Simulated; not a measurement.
System GaAs (space group P6_3mc, No. 186); source of the atomic positions: the input geometry of an electronic-structure calculation (not necessarily at equilibrium); the starting structure was generated, so it need not be a known form of this composition.

```cif
data_structure
_symmetry_space_group_name_H-M 'P 1'
_symmetry_Int_Tables_number 1
_cell_length_a 4.0499
_cell_length_b 4.0499
_cell_length_c 6.6748
_cell_angle_alpha 90.000
_cell_angle_beta 90.000
_cell_angle_gamma 120.000
_cell_volume 94.81
loop_
_atom_site_label
_atom_site_type_symbol
_atom_site_fract_x
_atom_site_fract_y
_atom_site_fract_z
_atom_site_occupancy
Ga1 Ga 0.33333 0.66667 0.00095 1
Ga2 Ga 0.66667 0.33333 0.50095 1
As1 As 0.33333 0.66667 0.37505 1
As2 As 0.66667 0.33333 0.87505 1
```

Bonds are taken as As–Ga below 2.8 Å; no other contact counts. Simplification: prune 0- and 1-connected atoms, fold 2-connected ones into links.

What net does this leave?

The result is a uninodal 4-connected, three-periodic net: Ga and As are 4-connected nodes. It is the lon net, known from lonsdaleite, wurtzite and tridymite. It is a single net, without interpenetration.

```csv
node,links,point symbol,coordination sequence
Ga and As,4,6⁶,4 12 25 44 67 96
```

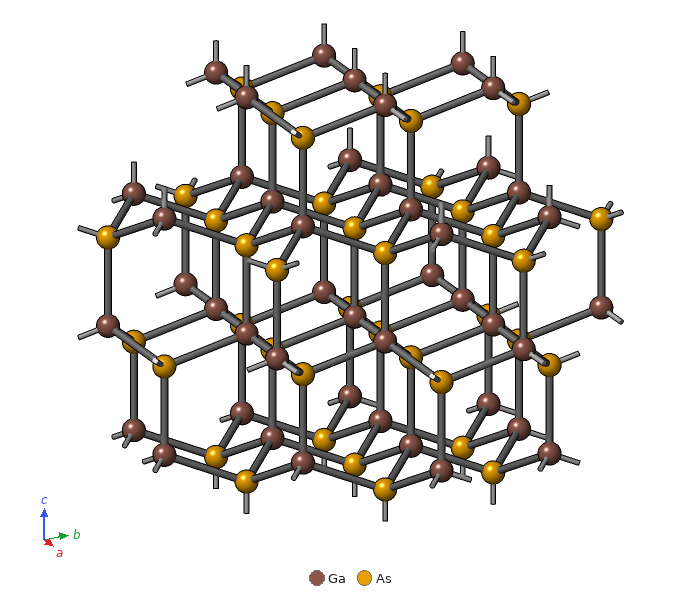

Nodes are coloured by element. Short stubs are edges that leave the cut-out.

The run behind this (4 atoms in its input) needed 2.1 min of wall time on one thread of Intel Xeon Platinum 8259CL (Skylake/Cascade Lake), with a peak memory of 0.56 GiB. The command was `dft run input.yaml --threads 1 --pin off --max-ram 3072MiB --backend cpu --events-out ev --progress --plain --runs-dir out`. The host was shared, so the time is rough. The program was a development build.
